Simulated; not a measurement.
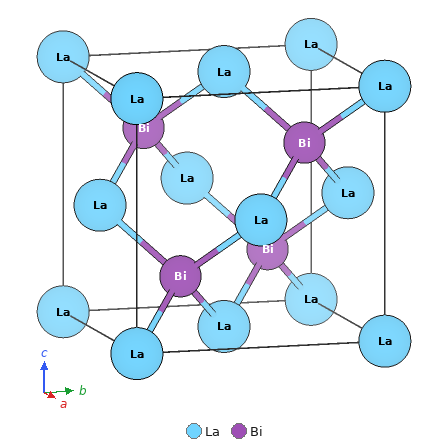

System: LaBi, space group F-43m (No. 216) (cell built by us, not taken from a database). The picture shows the conventional cell.

Structure:
```yaml
crystal:
  lattice:
    - [0.00000, 3.70368, 3.70368]
    - [3.70368, 0.00000, 3.70368]
    - [3.70368, 3.70368, 0.00000]
  atoms:
    - { symbol: La, position: [0.00000, 0.00000, 0.00000] }
    - { symbol: Bi, position: [0.25000, 0.25000, 0.25000] }
```

How it was computed, with an electronic-structure code: periodic Kohn-Sham DFT of a crystal at fixed atoms, scaled to the stated factor times the given cell; pressure positive in compression, energy less spherical unpolarised free atoms. Level: PBE, no spin-orbit coupling.

```
           setting              value
            method  all-electron LAPW
        relativity             scalar
            k mesh           10×10×10
       occupations        Fermi–Dirac
    smearing width            0.05 eV
basis error target       1 (meV/atom)
           nucleus           Gaussian
```

V(given) is 50.80 Å³/atom.

Predict the energy less free atoms and pressure against V/V(given). The V/V(given) takes the values 0.96, 0.98, 1.00, 1.02, 1.04.

A third-order Birch–Murnaghan fit gives V0 = 50.83 Å³/atom, B0 = 29.2 GPa and B′ = 3.7. The energy less free atoms is −4.8798 eV/atom at V/V(given) 0.96 and −4.8811 eV/atom at 1.04; the lowest computed point is at V/V(given) 1.00 (−4.8879 eV/atom), and no other minimum shows. The pressure falls from 1.320 GPa at V/V(given) 0.96 to −1.051 GPa at 1.04, and changes sign near 1.00.

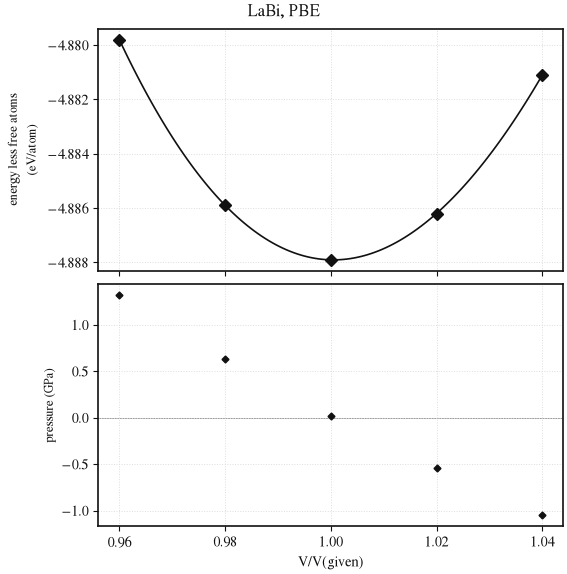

Caveats: no spin-orbit coupling on heavy atoms.

Cost: 5 timed runs behind this (inputs of 2 atoms) needed 21 to 30 s of wall time each (median 23 s), on one thread (processor not recorded). The program was a development build.
